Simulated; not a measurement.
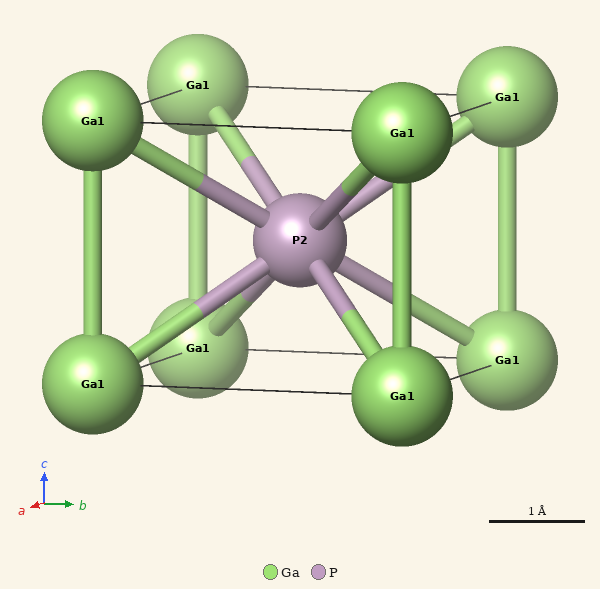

Figure 1. The input geometry of run 1 (ball-and-stick view of the cell of the calculation, seen slightly off an axis; atoms are numbered from 1 in the order of the input). An atom can appear more than once, as a periodic image.

## Two runs on GaP

System: GaP (P4/mmm, 2 atoms in the cell).
Method of run 1: Kohn-Sham DFT of a periodic cell, PBEsol0, built-in PAW, no spin polarisation.

The structure was built on a prototype by a generator; it need not be a known phase. Text and figures count atoms from 1; the logs count them from 0 in places.

Input, run 1:
```yaml
crystal:
  lattice:
    - [3.45666, 0.0, 0.0]
    - [0.0, 3.45666, 0.0]
    - [0.0, 0.0, 2.80256]
  atoms:
    - { symbol: Ga, position: [0.0, 0.0, 0.0] }
    - { symbol: P, position: [0.5, 0.5, 0.5] }
hamiltonian:
  xc: { exchange: pbesol, correlation: pbesol, exx: { coeff: 0.25 } }
  pseudopotentials: { kind: paw }
kpoints:
  mp_grid: { grid: [4, 4, 5] }
scf:
  occupations: { method: fermi_dirac, width: 0.05 }
output:
  forces: true
  stress: true
  eigenvalues: true
relax:
  f_tol: 0.01
  max_steps: 40
  cell: { stress_tol: 0.05 }
```

Hardware: 1 × NVIDIA H100 80GB HBM3, 2 threads of AMD EPYC (Zen 3), 144 GiB of memory available, shared host.

Output, shortened to warnings, some set-up lines, iterations and results (run 1):
```
Basis set: ecut = 420 eV, 653 PW (Γ), exchange–correlation on 48×48×40 points (8 copies of the dense FFT grid, shifted against one another)
Symmetry: 16 space group operations
k-points: 18 of 80
Initial density: superposition of atomic densities (neutral atoms: chi_scale 0, normalization atom), corrected by the library's trained network
[...]
SCF iter   1: F=—  HF=-4482.539479 eV  |F-HF|=—  |Δ(HF+E_count)|=         —  Δρ=7.34e-3  dr2=1.88e-2  ethr=1.77e-3  ⟨swp⟩=6.1  Hψ=1004  notcnv=0
SCF iter   2: F=—  HF=-4482.535883 eV  |F-HF|=—  |Δ(HF+E_count)|=   3.60e-3  Δρ=4.40e-3  dr2=7.93e-3  ethr=1.04e-4  ⟨swp⟩=3.1  Hψ=462  notcnv=0  defer=6
SCF iter   3: F=—  HF=-4482.533607 eV  |F-HF|=—  |Δ(HF+E_count)|=   2.28e-3  Δρ=1.11e-3  dr2=2.31e-4  ethr=9.32e-7  ⟨swp⟩=4.1  Hψ=1159  notcnv=0
SCF iter   4: F=—  HF=-4482.533362 eV  |F-HF|=—  |Δ(HF+E_count)|=   2.45e-4  Δρ=3.52e-4  dr2=2.62e-5  ethr=4.80e-7  ⟨swp⟩=4.0  Hψ=660  notcnv=0
SCF iter   5: F=—  HF=-4482.533356 eV  |F-HF|=—  |Δ(HF+E_count)|=   6.69e-6  Δρ=5.55e-5  dr2=6.42e-7  ethr=5.45e-8  ⟨swp⟩=4.0  Hψ=625  notcnv=0
[... 94 lines ...]
SCF iter   2: F=—  HF=-4499.415368 eV  |F-HF|=—  |Δ(HF+E_count)|=   1.92e-8  Δρ=1.07e-6  dr2=3.88e-10  ethr=4.95e-11  ⟨swp⟩=4.0  Hψ=600  notcnv=0
SCF iter   3: F=—  HF=-4499.415368 eV  |F-HF|=—  |Δ(HF+E_count)|=   2.55e-9  Δρ=9.69e-7  dr2=1.60e-10  ethr=1.00e-12  ⟨swp⟩=4.3  Hψ=647  notcnv=0
SCF iter   4: F=-4499.415368 eV  HF=-4499.415368 eV  |F-HF|=1.21e-10  |Δ(HF+E_count)|=  1.08e-10  Δρ=4.50e-7  dr2=9.18e-12  ethr=1.00e-12  ⟨swp⟩=3.0  Hψ=530  notcnv=0
SCF 16 converged in 4 iterations: F = -4499.415368 eV  dr2 = 9.18e-12
relax step   5: F+E_penalty+E_count = -4499.41536777 eV  Δ(F+E_penalty+E_count) = +7.559e-4 eV  max|allowed force component| = 2.068e-25 eV/Å  Δτ_max = 0.0000 Å  P = +0.024 …
basis re-selected at this cell: Δ(F+E_penalty+E_count) = +7.559e-4 eV, ΔP = +0.001 GPa vs the last step (what re-selecting the basis moved, of the pressure what is left beyond the Pulay correction that the steps carried, after the strain that the cell walked since its last selection, with what the …
hybrid SCF converged: 2 outer / 9 inner (+0 warm-up), last move |dexx| = 3.55e-9 eV, tail = 9.46e-11 eV
Stability not checked: this state was not tested for a lower state beside it, because the functional holds exact exchange (a hybrid, or Hartree-Fock), whose exchange loop this test does not read (fock_operator; see scf.lower_state_search)
Free energy (F): -4499.415368 eV
Frozen-core exchange: fock
Harris-Foulkes:  -4499.415368 eV  (|F-HF|=1.21e-10)
Internal energy: -4499.414469 eV  (E = F + TS)
E sigma→0 (E₀):  -4499.414918 eV
Entropy (-TS):   -0.000899 eV (-0.449 meV/atom)
Fermi energy:    10.881819 eV
--- Per-component energies (eV) ---
  E_band       = -42.893607
  E_kinetic    = 183.807551
  E_local      = -1916.357169  (includes V_loc(G=0)·N_el)
  E_nonlocal   = 460.314717
  E_hartree    = 906.894285
  E_xc         = -100.595967
  E_vxc        = -92.434713  (∫ρ·V_xc dr)
  E_exx        = -62.912981  (= α·E_x^exact, valence–valence)
  E_paw        = -2486.058560  (= ΣΔE_a)
  E_vpaw       = -366.186502  (= ΣTr[D̂ρ^β])
  E_aug_tail   = -0.000118  (compensation charges beyond the density's cutoff)
  E_ewald      = -1485.177059
  E_core_change = 0.670832  (= ΣΔE_core)
  E_smearing   = -0.000899  (= −TS)
  E_closure    = 0.000000  (closes the sum)
  Σ components = -4499.415368   (vs F -4499.415368, Δ=0.00e0)
--- Forces (eV/Å), atoms counted from 1 ---
  atom   1  Ga     0.00000000     0.00000000     0.00000000
  atom   2  P     -0.00000000     0.00000000     0.00000000
  max |Σ_I F_I| component: 1.24e-24 eV/Å
--- Stress (GPa, compression-positive) ---
        0.011782       0.000000       0.000000
        0.000000       0.011782       0.000000
        0.000000       0.000000       0.048480
  P = ⅓ Tr σ = 0.0240 GPa (0.240 kbar)
--- Relaxed structure (4 steps of the walk, 4 accepted, 1 SCFs on fresh bases) ---
  F+E_penalty+E_count = -4499.41536777 eV   max|allowed force component| = 2.068e-25 eV/Å   (the final SCF, on the basis selected at the relaxed cell)
  cell:  # Å, volume = 31.8344 Å³
[...]
```

Run 2 used a changed input.

The two runs side by side:

```csv
quantity,run 1,run 2
outcome,converged,converged
free energy per atom (eV),−2249.7077,−2269.3848
"energy per atom, smearing taken to zero (eV)",−2249.7075,−2269.3809
gap on the mesh (eV),0.00,0.00
pressure (GPa),0.02,0.00
volume per atom (Å³),15.92,16.34
largest force (eV/Å),0.000,0.000
irreducible k-points,18,18
wall time (shared host),34 s,55 s
```

Which change of the input explains these differences?

The change (lines with − go, lines with + come):
```diff
-  xc: { exchange: pbesol, correlation: pbesol, exx: { coeff: 0.25 } }
+  xc: { exchange: pbe, correlation: pbe, exx: { coeff: 0.25, omega: 0.3 } }
```

The total energies belong to different methods, so their difference says nothing on which is more stable or more accurate. The volume per atom goes from 15.92 to 16.34 Å³. On the same kind of shared host run 2 took about 1.6 times as long.

Output, shortened to warnings, some set-up lines, iterations and results (run 2):
```
Basis set: ecut = 420 eV, 653 PW (Γ), exchange–correlation on 48×48×40 points (8 copies of the dense FFT grid, shifted against one another)
Symmetry: 16 space group operations
k-points: 18 of 80
Initial density: superposition of atomic densities (neutral atoms: chi_scale 0, normalization atom), corrected by the library's trained network
[...]
SCF iter   1: F=—  HF=-4537.897715 eV  |F-HF|=—  |Δ(HF+E_count)|=         —  Δρ=5.53e-3  dr2=1.32e-2  ethr=1.77e-3  ⟨swp⟩=6.2  Hψ=990  notcnv=0
SCF iter   2: F=—  HF=-4537.895248 eV  |F-HF|=—  |Δ(HF+E_count)|=   2.47e-3  Δρ=3.22e-3  dr2=5.36e-3  ethr=7.34e-5  ⟨swp⟩=3.4  Hψ=475  notcnv=0  defer=7
SCF iter   3: F=—  HF=-4537.893876 eV  |F-HF|=—  |Δ(HF+E_count)|=   1.37e-3  Δρ=9.29e-4  dr2=2.14e-4  ethr=1.07e-6  ⟨swp⟩=3.2  Hψ=1066  notcnv=0
SCF iter   4: F=—  HF=-4537.893647 eV  |F-HF|=—  |Δ(HF+E_count)|=   2.29e-4  Δρ=3.45e-4  dr2=2.15e-5  ethr=1.07e-6  ⟨swp⟩=4.0  Hψ=628  notcnv=0
SCF iter   5: F=—  HF=-4537.893646 eV  |F-HF|=—  |Δ(HF+E_count)|=   8.66e-7  Δρ=4.87e-5  dr2=4.22e-7  ethr=1.19e-7  ⟨swp⟩=3.0  Hψ=499  notcnv=0
[... 187 lines ...]
SCF iter   2: F=—  HF=-4538.769617 eV  |F-HF|=—  |Δ(HF+E_count)|=   1.54e-9  Δρ=6.76e-7  dr2=1.42e-10  ethr=1.80e-11  ⟨swp⟩=4.0  Hψ=589  notcnv=0
SCF iter   3: F=—  HF=-4538.769617 eV  |F-HF|=—  |Δ(HF+E_count)|=   1.09e-9  Δρ=5.77e-7  dr2=6.73e-11  ethr=1.00e-12  ⟨swp⟩=4.5  Hψ=625  notcnv=0
SCF iter   4: F=-4538.769617 eV  HF=-4538.769617 eV  |F-HF|=1.18e-11  |Δ(HF+E_count)|=  3.27e-11  Δρ=2.60e-7  dr2=3.53e-12  ethr=1.00e-12  ⟨swp⟩=2.5  Hψ=416  notcnv=0
SCF 33 converged in 4 iterations: F = -4538.769617 eV  dr2 = 3.53e-12
relax step  11: F+E_penalty+E_count = -4538.76961651 eV  Δ(F+E_penalty+E_count) = +3.034e-4 eV  max|allowed force component| = 2.068e-25 eV/Å  Δτ_max = 0.0000 Å  P = -0.001 …
basis re-selected at this cell: Δ(F+E_penalty+E_count) = +3.034e-4 eV, ΔP = +0.006 GPa vs the last step (what re-selecting the basis moved, of the pressure what is left beyond the Pulay correction that the steps carried, after the strain that the cell walked since its last selection, with what the …
hybrid SCF converged: 2 outer / 9 inner (+0 warm-up), last move |dexx| = 1.33e-9 eV, tail = 2.92e-11 eV
Stability not checked: this state was not tested for a lower state beside it, because the functional holds exact exchange (a hybrid, or Hartree-Fock), whose exchange loop this test does not read (fock_operator; see scf.lower_state_search)
Free energy (F): -4538.769617 eV
Frozen-core exchange: fock
Harris-Foulkes:  -4538.769617 eV  (|F-HF|=1.18e-11)
Internal energy: -4538.753943 eV  (E = F + TS)
E sigma→0 (E₀):  -4538.761780 eV
Entropy (-TS):   -0.015674 eV (-7.837 meV/atom)
Fermi energy:    10.562634 eV
--- Per-component energies (eV) ---
  E_band       = -37.335858
  E_kinetic    = 182.750822
  E_local      = -1932.176869  (includes V_loc(G=0)·N_el)
  E_nonlocal   = 458.325477
  E_hartree    = 913.668983
  E_xc         = -107.516315
  E_vxc        = -97.145141  (∫ρ·V_xc dr)
  E_exx        = -52.488732  (= α·E_x^exact, valence–valence)
  E_paw        = -2528.741904  (= ΣΔE_a)
  E_vpaw       = -371.450578  (= ΣTr[D̂ρ^β])
  E_aug_tail   = -0.000120  (compensation charges beyond the density's cutoff)
  E_ewald      = -1472.594005
  E_core_change = 0.018721  (= ΣΔE_core)
  E_smearing   = -0.015674  (= −TS)
  E_closure    = 0.000000  (closes the sum)
  Σ components = -4538.769617   (vs F -4538.769617, Δ=0.00e0)
--- Forces (eV/Å), atoms counted from 1 ---
  atom   1  Ga     0.00000000     0.00000000     0.00000000
  atom   2  P     -0.00000000    -0.00000000     0.00000000
  max |Σ_I F_I| component: 4.14e-25 eV/Å
--- Stress (GPa, compression-positive) ---
       -0.011760       0.000000       0.000000
        0.000000      -0.011760       0.000000
        0.000000       0.000000       0.020675
  P = ⅓ Tr σ = -0.0009 GPa (-0.009 kbar)
--- Relaxed structure (10 steps of the walk, 9 accepted, 1 SCFs on fresh bases) ---
  F+E_penalty+E_count = -4538.76961651 eV   max|allowed force component| = 2.068e-25 eV/Å   (the final SCF, on the basis selected at the relaxed cell)
  cell:  # Å, volume = 32.6733 Å³
[...]
```
